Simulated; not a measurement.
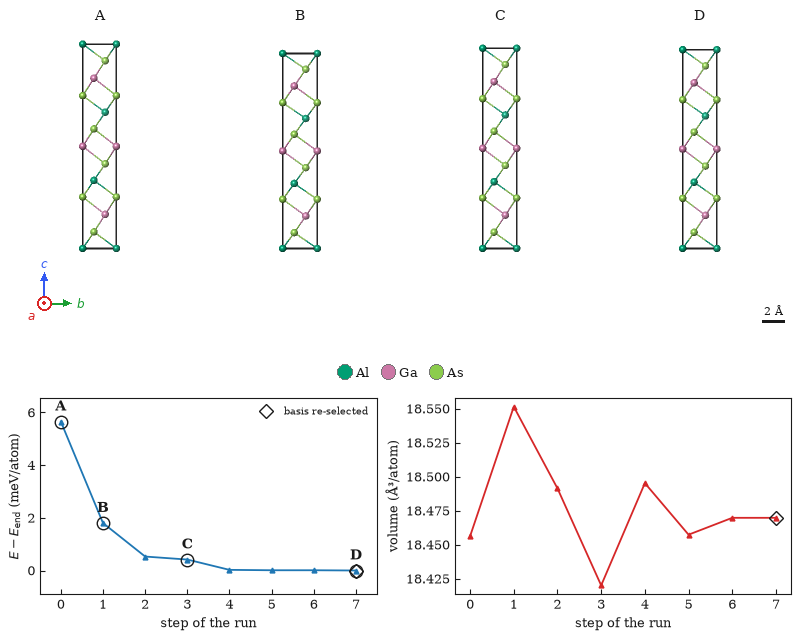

Frames of a relaxation of crystalline AlGaAs2 (built on the LiGaO2-166 type type), marked on the history of the run. The picture is a ball-and-stick view of the conventional cell (3 times the calculation's cell), seen along the a axis. Lengths and directions refer to the drawn axes.

The calculation used DFT, r2SCAN+rVV10, plane waves, PAW. Set-up: plane-wave cutoff 500 eV; k-point mesh 8 × 8 × 8; occupations fermi dirac; smearing width 0.03 eV; no spin polarisation; cell and atoms relaxed; force threshold 0.01 eV/Å; at most 120 steps.

**Describe the path.**

The atoms keep their places relative to the cell (all moves are under 0.005 Å). The volume changes by +0.1 %, with a = b 3.651 → 3.703 Å (+1.4 %), c 19.184 → 18.662 Å (−2.7 %). The space group stays R-3m (No. 166). The energy falls by 5.7 meV per atom in 6 accepted moves (7 points after the start). Largest force component: 0.0032 eV/Å at the start, under 0.0001 eV/Å at the end. Pressure: 0.10 GPa at the start and 0.00 GPa at the end. The SCF was repeated once at an unchanged geometry on a basis and grid sized afresh for the cell, which shifted the energy by less than 0.05 meV per atom at most. The run took 58 s on 2 threads of AMD EPYC 7R13 Processor (Zen 3), on a shared host, peak memory 0.96 GiB. Energy changes below include the shifts from bases selected anew. From step 0 to 1: volume +0.5 %, energy −3.9 meV per atom. From step 1 to 3: volume −0.7 %, energy −1.4 meV per atom. From step 3 to 7: volume +0.3 %, energy −0.4 meV per atom.

| step | E − E(0), meV/atom | largest force component, eV/Å | pressure, GPa | volume, Å³/atom | note |
| --- | --- | --- | --- | --- | --- |
| 0 | 0.00 | 0.0032 | 0.10 | 18.456 |  |
| 1 | -3.85 | 0.0463 | -0.30 | 18.551 |  |
| 2 | -5.12 | 0.0188 | -0.06 | 18.491 |  |
| 3 | -5.24 | 0.0158 | 0.26 | 18.420 |  |
| 4 | -5.63 | 0.0031 | -0.12 | 18.495 |  |
| 5 | -5.64 | 0.0001 | 0.06 | 18.457 |  |
| 6 | -5.64 | 0.0000 | 0.00 | 18.470 |  |
| 7 | -5.65 | 0.0000 | 0.00 | 18.470 | same geometry, new basis |
